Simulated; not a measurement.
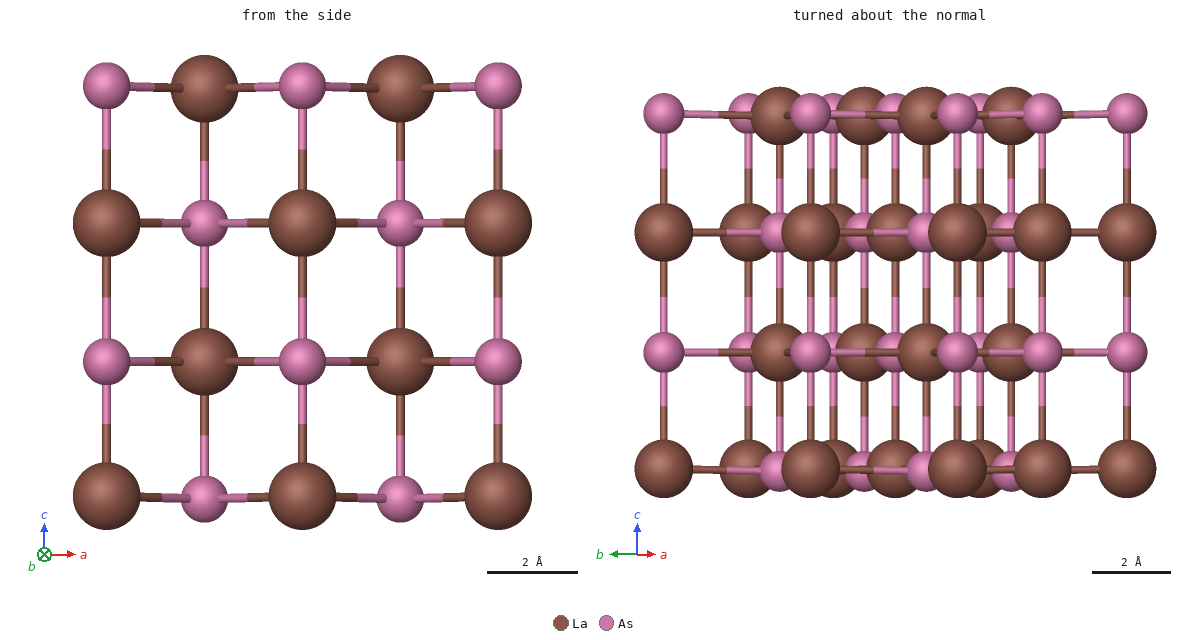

A ball-and-stick picture of a periodic slab, seen from the side and turned about the normal. The surface normal points up in side views; the vacuum is left out. 2×2 cells are drawn in the plane, with atoms at the edges repeated.

The cell holds 4 La, 4 As. The slab was cut from bulk LaAs (Fm-3m).

Which species face the vacuum on either side?

The top face ends in As and La, the bottom face in As and La. The two faces are alike.

Read the thickness off the scale bar.

About 9 Å from the lowest to the highest atom.

What is the stacking of atomic planes, top to bottom?

Four planes: LaAs / LaAs / LaAs / LaAs.

Along which plane was the crystal cut?

(1 0 0).

Its origin is a structure type filled with these elements by a generator (whether the compound takes this form wasn't checked); a slab was cut from it. The atoms were relaxed in a fixed cell with the program, DFT PBE, scalar-relativistic, plane waves, PAW.

The PBE relaxation behind this (8 atoms in its input) needed 2.5 min (wall time) on 2 threads of Arm Neoverse V1, with a peak memory of 0.86 GiB. The host was shared, and the program was a development build.
